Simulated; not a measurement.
**Geometry relaxation, with input and output: C48HSi47 (charge +1) (part 3 of 3)**

The same run, continued: C48HSi47 (defect cell, 96 atoms in the cell, total charge +1); DFT, PBEsol, PAW, plane waves; cutoff 420 eV, 1×1×1 k-mesh, Fermi–Dirac smearing of 0.01 eV.

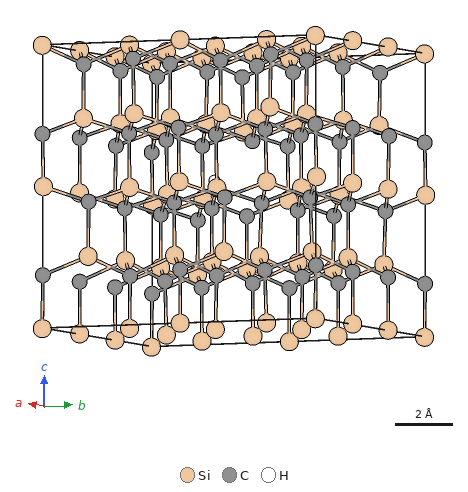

Fig. 1: The input geometry (ball-and-stick view of the cell of the calculation, seen at an oblique angle).

### Log, continued
```
--- Charged-cell corrections in eV (Makov–Payne, q = +1.000 e, ε = 9.700) ---
  F (periodic)     = -41095.496594  (uncorrected; the corrections below are reported, never added to it)
  E_corr1          = +0.210028  (monopole, q²α_M/2εL)
  F Makov-Payne    = -41095.286567  (F + E_corr1; no measured alignment; for a localised charge, not one spread in a band: unchecked)
--- Band table (eV) ---
  k-point 0 ↑: bands = ["-5.9494", "-5.4262", "-5.3533", "-5.2204", "-4.8329", "-4.7221", "-4.6312", "-4.3796", "-4.2023", "-4.1307", ... 77 levels left out ..., "3.8755", "3.9158", "4.0054", "4.0368", "4.0941", "4.1264", "4.1590", "4.1939", "4.3651", "4.4640", "4.6078", "4.6797", "4.7121", "4.7701", "4.8460", "4.9400", "4.9886", "5.0947", "5.2111", "5.2663", "5.2973", "5.3260", "5.4079", "5.4409", "5.4773", "5.5050", "5.5383", "5.5715", "5.5821",
      "5.6271", "5.7076", "5.7221", "5.7550", "5.7823", "5.8031", "5.8334", "5.8718", "5.9313", "5.9977", "6.0833", "6.1212", "6.1756", "6.2236", "6.2949", "6.3326", "6.3815", "6.4260", "6.4945", "6.5150", "6.5384", "6.5865", "6.6182", "6.6307", "6.6940", "6.7325", "6.7959", "6.8628", "6.9292", "6.9621", "6.9927", "7.0279", "7.0605", "7.0845", "7.1118", "7.1844", "7.1897", "7.2279", "7.2708", "7.3114",
      "7.3306", "7.3588", "7.3896", "7.4136", "7.4633", "7.4918", "7.5080", "7.5332", "7.5756", "7.6013", "7.6303", "7.6627", "7.7140", "7.7565", "7.8205", "7.8502", "7.9012", "7.9142", "7.9713", "8.0349", "8.0952", "8.1211", "8.1590", "8.2273", "8.3227", "8.3965", "8.4586", "8.4965", "8.5854", "8.6113", "8.6779", "8.8011", "8.9177", "9.0649", "9.4816", "9.7554", "11.9105", "12.1074", "12.1706", "12.2611",
      "12.3968", "12.5669", "12.7897", "12.8433", "12.9560", "12.9732", "13.0673", "13.0887", "13.1561", "13.2183", "13.3169", "13.3526", "13.5393", "13.5879", "13.7155", "13.7952", "13.9326", "14.0169", "14.1140", "14.2134", "14.2442", "14.2820", "14.3218", "14.3735", "14.4016", "14.4436", "14.4915", "14.5587", "14.5898", "14.7103", "14.7650", "14.8324", "14.9624", "14.9923", "15.0589", "15.1216", "15.1721", "15.2063", "15.2212", "15.2723",
      "15.3549", "15.3941", "15.4728", "15.5163", "15.5382", "15.5631", "15.5841", "15.6082", "15.6339", "15.7266", "15.7697", "15.7874", "15.8571", "15.9136", "15.9301", "16.0179", "16.1013", "16.1360", "16.1672", "16.2588", "16.2853", "16.3406", "16.3742", "16.3815", "16.4355", "16.4710", "16.5030", "16.5603", "16.6309", "16.6778", "16.7210", "16.7438", "16.7673", "16.8194", "16.8423", "16.8528", "16.8816", "16.9504", "16.9914", "17.0129",
      "17.0618", "17.1106", "17.1272", "17.1834", "17.1986", "17.2273", "17.2602", "17.2861", "17.3184", "17.3661", "17.4037"]
  k-point 0 ↓: bands = ["-5.9487", "-5.4276", "-5.3517", "-5.2193", "-4.8321", "-4.7238", "-4.6267", "-4.3804", "-4.1996", "-4.1329", ... 77 levels left out ..., "3.8764", "3.9146", "4.0048", "4.0365", "4.0960", "4.1254", "4.1608", "4.1940", "4.3657", "4.4607", "4.6083", "4.6791", "4.7118", "4.7737", "4.8468", "4.9404", "4.9894", "5.0952", "5.2102", "5.2697", "5.2997", "5.3258", "5.4090", "5.4427", "5.4794", "5.5057", "5.5394", "5.5716", "5.5850",
      "5.6277", "5.7060", "5.7220", "5.7566", "5.7820", "5.8027", "5.8331", "5.8724", "5.9348", "5.9931", "6.0850", "6.1208", "6.1783", "6.2258", "6.2969", "6.3343", "6.3781", "6.4252", "6.4963", "6.5153", "6.5399", "6.5866", "6.6186", "6.6346", "6.6931", "6.7372", "6.7951", "6.8602", "6.9328", "6.9626", "6.9939", "7.0293", "7.0582", "7.0837", "7.1117", "7.1855", "7.1909", "7.2296", "7.2700", "7.3120",
      "7.3304", "7.3609", "7.3898", "7.4131", "7.4639", "7.4967", "7.5077", "7.5321", "7.5781", "7.5993", "7.6291", "7.6661", "7.7179", "7.7620", "7.8200", "7.8479", "7.9006", "7.9174", "7.9707", "8.0354", "8.0920", "8.1238", "8.1627", "8.2269", "8.3197", "8.3916", "8.4624", "8.4933", "8.5790", "8.6096", "8.6760", "8.7819", "8.9436", "9.0379", "9.4350", "9.7447", "11.9103", "12.1065", "12.1702", "12.2604",
      "12.3956", "12.5673", "12.7883", "12.8428", "12.9563", "12.9733", "13.0678", "13.0892", "13.1562", "13.2152", "13.3165", "13.3528", "13.5370", "13.5886", "13.7137", "13.7957", "13.9309", "14.0161", "14.1147", "14.2135", "14.2455", "14.2828", "14.3193", "14.3724", "14.4023", "14.4434", "14.4906", "14.5611", "14.5899", "14.7087", "14.7644", "14.8317", "14.9633", "14.9920", "15.0571", "15.1228", "15.1733", "15.2062", "15.2214", "15.2710",
      "15.3563", "15.3952", "15.4724", "15.5146", "15.5386", "15.5619", "15.5842", "15.6082", "15.6321", "15.7253", "15.7703", "15.7855", "15.8542", "15.9158", "15.9313", "16.0170", "16.1013", "16.1360", "16.1689", "16.2571", "16.2853", "16.3399", "16.3746", "16.3826", "16.4355", "16.4695", "16.5035", "16.5630", "16.6306", "16.6777", "16.7190", "16.7442", "16.7670", "16.8179", "16.8413", "16.8534", "16.8801", "16.9507", "16.9927", "17.0120",
      "17.0640", "17.1096", "17.1262", "17.1840", "17.1997", "17.2271", "17.2605", "17.2870", "17.3174", "17.3648", "17.4057"]
--- Relaxed structure (13 steps of the walk, 13 accepted, 0 SCFs on fresh bases) ---
  F+E_penalty+E_count = -41095.49659413 eV   max|allowed force component| = 2.225e-2 eV/Å
  atoms:
    - { symbol: Si, position: [-0.00036760140229454046, -0.002696442129656408, 0.5005901134990945] }
    - { symbol: Si, position: [0.33360881402105025, 0.9975042388497971, 0.49987061609483463] }
    - { symbol: Si, position: [0.16889105306995933, 0.24703947333850554, 0.5018144480366877] }
    - { symbol: Si, position: [-0.00048340120608587065, 0.5026422882750552, 0.5024766154686651] }
    - { symbol: Si, position: [0.6669148299958142, 0.9982768956376742, 0.5003693995958427] }
    - { symbol: Si, position: [0.49832599353397455, 0.24741464852162456, 0.5015961621459143] }
    - { symbol: Si, position: [0.16378625375343522, 0.7469057181801947, 0.5018668062313578] }
    - { symbol: Si, position: [0.8332039973983089, 0.24826404358308915, 0.5002722127202639] }
    - { symbol: Si, position: [0.6651831971146862, 0.5018307442594651, 0.5023158391703904] }
    - { symbol: Si, position: [0.5018691663350849, 0.7476234942803832, 0.5016055285238449] }
    - { symbol: Si, position: [0.8328100608673835, 0.7496611308360116, 0.4997908192096515] }
    - { symbol: Si, position: [0.00043092519865557525, 0.16516992893956023, 0.24876633861050382] }
    - { symbol: Si, position: [0.3335696317413464, 0.1649000927280397, 0.2486815873750472] }
    - { symbol: Si, position: [0.16501721632455543, 0.41458762475802746, 0.24704550618775406] }
    - { symbol: Si, position: [0.9996694995730363, 0.6653385480107714, 0.2486681124290488] }
    - { symbol: Si, position: [0.6669623782200588, 0.16534546472445427, 0.24915254342417498] }
    - { symbol: Si, position: [0.5017084311052717, 0.4145506155041209, 0.24780821555415147] }
    - { symbol: Si, position: [0.333323350363197, 0.6659214101878693, 0.2475312506025926] }
    - { symbol: Si, position: [0.16700650806267855, 0.9148488121748591, 0.24878894610923422] }
    - { symbol: Si, position: [0.833277826032148, 0.4151461344505995, 0.248307014378674] }
    - { symbol: Si, position: [0.6669165449814756, 0.6653523757482696, 0.24858579443384046] }
    - { symbol: Si, position: [0.5001709439342072, 0.9149650064790923, 0.24918888719691942] }
    - { symbol: Si, position: [0.8335228595233721, 0.9154881607858385, 0.2491259788798299] }
    - { symbol: Si, position: [0.16663445240734145, 0.08145486011891766, 0.7498484395177247] }
    - { symbol: Si, position: [0.9998232060628167, 0.3319131992321766, 0.7496249417159784] }
    - { symbol: Si, position: [0.4998488765765041, 0.08143858349981555, 0.7499583249572334] }
    - { symbol: Si, position: [0.3333519669154274, 0.3312697066904954, 0.7510427684033796] }
    - { symbol: Si, position: [0.16626545418111227, 0.5820630038049341, 0.7510061781015437] }
    - { symbol: Si, position: [-0.0005961926787055821, 0.8320793596076483, 0.750035537461299] }
    - { symbol: Si, position: [0.8332112596317017, 0.08201410518899634, 0.7498971230524091] }
    - { symbol: Si, position: [0.6667117785155438, 0.3318237907618514, 0.7497565617090591] }
    - { symbol: Si, position: [0.5002178006988407, 0.582279968851843, 0.7512886326955752] }
    - { symbol: Si, position: [0.33307470684054613, 0.8318846361935653, 0.7496850272672535] }
    - { symbol: Si, position: [0.833097208590172, 0.5827004295146129, 0.7501568746462014] }
    - { symbol: Si, position: [0.666690154193145, 0.8322243479508195, 0.7500171182503671] }
    - { symbol: Si, position: [1.0000481350853563, 0.9985185971946118, 0.9993203879752823] }
    - { symbol: Si, position: [0.3334531209556314, 0.9982948998334865, -0.0006907046336061476] }
    - { symbol: Si, position: [0.16677316830130978, 0.24806655231885819, 0.998719962095515] }
    - { symbol: Si, position: [0.9995402015989227, 0.4987875301513786, 0.9985848398370539] }
    - { symbol: Si, position: [0.6668001884154291, -0.0013204428305260492, -0.0004808414583743512] }
    - { symbol: Si, position: [0.5001775838486716, 0.24814915466432103, 0.9989117513268176] }
    - { symbol: Si, position: [0.3333140579004751, 0.49827584385688156, 0.9987720959257329] }
    - { symbol: Si, position: [0.1663740940497792, 0.7485336125516215, 0.9987198346141336] }
    - { symbol: Si, position: [0.8334737196561627, 0.24853277545537625, -0.0008015767364420237] }
    - { symbol: Si, position: [0.6670577450549001, 0.4987436708651748, 0.9988706535309114] }
    - { symbol: Si, position: [0.5002993276979385, 0.7487033194961484, -0.001023345698845318] }
    - { symbol: Si, position: [0.8332886518925855, 0.7488049023485461, -0.0005376897718817586] }
    - { symbol: C, position: [1.0002118213624465, 0.998461975720339, 0.18677349707765278] }
    - { symbol: C, position: [0.33351584563844194, 0.9981746509343559, 0.18675414715991076] }
    - { symbol: C, position: [0.16705246973219948, 0.247623189355466, 0.1855718410029184] }
    - { symbol: C, position: [-0.0008416945594364135, 0.49923462776691074, 0.18530886234689684] }
    - { symbol: C, position: [0.6667906415757523, -0.001427741622113217, 0.18700235043587804] }
    - { symbol: C, position: [0.5000977863964429, 0.2476059571902354, 0.1858425173143185] }
    - { symbol: C, position: [0.3333659748746676, 0.4979751211045875, 0.18814794321947326] }
    - { symbol: C, position: [0.16568768819001878, 0.7485836090878896, 0.18572045969087533] }
    - { symbol: C, position: [0.8335773718987579, 0.24851487704140177, 0.18681857882203473] }
    - { symbol: C, position: [0.6675018235897863, 0.4991494995503994, 0.18573155881619333] }
    - { symbol: C, position: [0.5007779811707754, 0.7486500065570902, 0.1860082334535783] }
    - { symbol: C, position: [0.8333613570625079, 0.7489152697629271, 0.186786979867838] }
    - { symbol: C, position: [0.9998007320331621, 0.9985740801006704, 0.6870732788674534] }
    - { symbol: C, position: [0.33321283487473585, -0.001725547397736291, 0.6868195097768928] }
    - { symbol: C, position: [0.16688617806999687, 0.24843417915012578, 0.6876695809529182] }
    - { symbol: C, position: [-0.00019911315978696442, 0.49904880533069557, 0.6878839411406628] }
    - { symbol: C, position: [0.6666625766788477, -0.0013660995795658102, 0.6869777156087326] }
    - { symbol: C, position: [0.4998377642306711, 0.24828386412901246, 0.6877477487423181] }
    - { symbol: C, position: [0.33353699925088437, 0.4984700190317933, 0.6945727571611492] }
    - { symbol: C, position: [0.16609428865762346, 0.7483670832680606, 0.6878179018805706] }
    - { symbol: C, position: [0.8333098579492578, 0.24863159782435076, 0.6868810944772339] }
    - { symbol: C, position: [0.6667097399496199, 0.49895965357444244, 0.6879946200597756] }
    - { symbol: C, position: [0.500077186849754, 0.7484261147663018, 0.6878080164195179] }
    - { symbol: C, position: [0.8329932754152172, 0.7489315712383505, 0.6867210075130074] }
    - { symbol: C, position: [1.0007445971375926, 0.16461093536543245, 0.43700199847302407] }
    - { symbol: C, position: [0.3336181612412526, 0.1642815722316151, 0.43694477094647] }
    - { symbol: C, position: [0.14789738295457547, 0.4070301993573996, 0.43025957998213654] }
    - { symbol: C, position: [-0.0013845374193671796, 0.6663392360346629, 0.43687720685914305] }
    - { symbol: C, position: [0.6674053220895516, 0.1652077244242243, 0.4372341343323387] }
    - { symbol: C, position: [0.5188803284648177, 0.4065701039226577, 0.4305303822846595] }
    - { symbol: C, position: [0.33262175598189153, 0.6820020110915478, 0.43041747576891637] }
    - { symbol: C, position: [0.1672223261973311, 0.9146688826250869, 0.4368718447697812] }
    - { symbol: C, position: [0.8339095579479779, 0.41471823402047825, 0.43660876026243334] }
    - { symbol: C, position: [0.6671850215258642, 0.6660082298885521, 0.436833326488101] }
    - { symbol: C, position: [0.500521647453959, 0.9153195742270482, 0.43729573068297933] }
    - { symbol: C, position: [0.8333626201628658, 0.9158495319789893, 0.4371527420374025] }
    - { symbol: C, position: [0.16676389781474374, 0.08140144525916368, 0.9372989977345706] }
    - { symbol: C, position: [0.000122364744088558, 0.33192348401376615, 0.9372535967352094] }
    - { symbol: C, position: [0.5000314864958125, 0.08147132376114008, 0.9374505480172936] }
    - { symbol: C, position: [0.333492185925788, 0.3313237318652159, 0.938376323923959] }
    - { symbol: C, position: [0.16648183510823672, 0.5818670967181163, 0.9382198068394612] }
    - { symbol: C, position: [0.9997485181066189, 0.8319654163997415, 0.9374214082402345] }
    - { symbol: C, position: [0.8334309070879475, 0.0819140055701255, 0.9375670676314013] }
    - { symbol: C, position: [0.6667560720289366, 0.3319135819974701, 0.9374329414082265] }
    - { symbol: C, position: [0.5003138655081687, 0.5819802905521687, 0.938675663236047] }
    - { symbol: C, position: [0.33328841179369223, 0.8316376437386914, 0.9373718046526127] }
    - { symbol: C, position: [0.8332664241981667, 0.5823834660730521, 0.9371603816023892] }
    - { symbol: C, position: [0.6668403334021212, 0.8321213747571965, 0.9375411989650874] }
    - { symbol: H, position: [0.33444598138209414, 0.49890672479525944, 0.5849365356556757] }
--- Löwdin populations: 96 sites ---
  site symbol       q [e]    m [muB]
     0     Si      2.9439     0.0006
     1     Si      2.9409    -0.0002
     2     Si      2.9422    -0.0057
     3     Si      2.9418    -0.0074
     4     Si      2.9420    -0.0028
     5     Si      2.9433     0.0021
     6     Si      2.9412     0.0048
     7     Si      2.9419    -0.0012
     8     Si      2.9466     0.0043
     9     Si      2.9420     0.0050
    10     Si      2.9375     0.0005
    11     Si      2.9516    -0.0009
    12     Si      2.9475    -0.0005
    13     Si      2.9518    -0.0051
    14     Si      2.9458    -0.0003
    15     Si      2.9506    -0.0005
    16     Si      2.9507     0.0013
    17     Si      2.9533     0.0042
    18     Si      2.9508    -0.0004
    19     Si      2.9505    -0.0002
    20     Si      2.9460     0.0001
    21     Si      2.9512     0.0002
    22     Si      2.9512    -0.0006
    23     Si      2.9514    -0.0002
    24     Si      2.9481    -0.0001
    25     Si      2.9517    -0.0003
    26     Si      2.9381    -0.0009
    27     Si      2.9382    -0.0004
    28     Si      2.9518    -0.0004
    29     Si      2.9514    -0.0002
    30     Si      2.9484    -0.0000
    31     Si      2.9374     0.0010
    32     Si      2.9487    -0.0000
    33     Si      2.9498     0.0001
    34     Si      2.9511     0.0000
    35     Si      2.9382    -0.0004
    36     Si      2.9379    -0.0002
    37     Si      2.9374    -0.0001
    38     Si      2.9364     0.0004
    39     Si      2.9386    -0.0002
    40     Si      2.9372    -0.0004
    41     Si      2.9433    -0.0003
    42     Si      2.9371    -0.0007
    43     Si      2.9397    -0.0003
    44     Si      2.9362    -0.0001
    45     Si      2.9374    -0.0004
    46     Si      2.9367    -0.0002
    47      C      4.9534     0.0043
    48      C      4.9559     0.0025
    49      C      4.9527     0.0095
    50      C      4.9532     0.0042
    51      C      4.9532     0.0032
    52      C      4.9515     0.0040
    53      C      4.9117     0.0018
    54      C      4.9499     0.0005
    55      C      4.9565     0.0025
    56      C      4.9537    -0.0037
    57      C      4.9517    -0.0054
    58      C      4.9557     0.0019
    59      C      4.9580     0.0024
    60      C      4.9576     0.0014
    61      C      4.9588     0.0035
    62      C      4.9603     0.0033
    63      C      4.9573     0.0021
    64      C      4.9575     0.0013
    65      C      4.9145    -0.0005
    66      C      4.9587    -0.0001
    67      C      4.9575     0.0014
    68      C      4.9586    -0.0006
    69      C      4.9583    -0.0010
    70      C      4.9593     0.0011
    71      C      4.9260     0.0231
    72      C      4.9601     0.0008
    73      C      4.7098     0.2238
    74      C      4.9712     0.0040
    75      C      4.9358     0.0012
    76      C      4.7377    -0.0956
    77      C      4.7170    -0.2026
    78      C      4.9315    -0.0047
    79      C      4.8948     0.0044
    80      C      4.9657     0.0025
    81      C      4.9402    -0.0132
    82      C      4.9620     0.0082
    83      C      4.9673     0.0033
    84      C      4.9677     0.0022
    85      C      4.9672     0.0024
    86      C      4.9711    -0.0002
    87      C      4.9716     0.0002
    88      C      4.9670     0.0016
    89      C      4.9674     0.0011
    90      C      4.9678     0.0007
    91      C      4.9705     0.0015
    92      C      4.9671     0.0004
    93      C      4.9703     0.0012
    94      C      4.9670     0.0003
    95      H      0.7878     0.0001
  spilling = 0.009728 (of n_electrons = 380.000000)
```

### Summary

```tsv
quantity	value
outcome	converged
electrons treated	380
free energy	−41095.4966 eV
Fermi energy	9.250 eV
largest force (length of the vector) at the end	0.027 eV/Å
hardware	7 threads of Arm Neoverse-V2, shared host
wall time	6.2 min (CPU time 41 min)
peak memory	3.2 GiB
```

Warnings of the run: starting moments were lost or changed. The k-point mesh may be coarse for a cell of this size, so the results may not be converged.
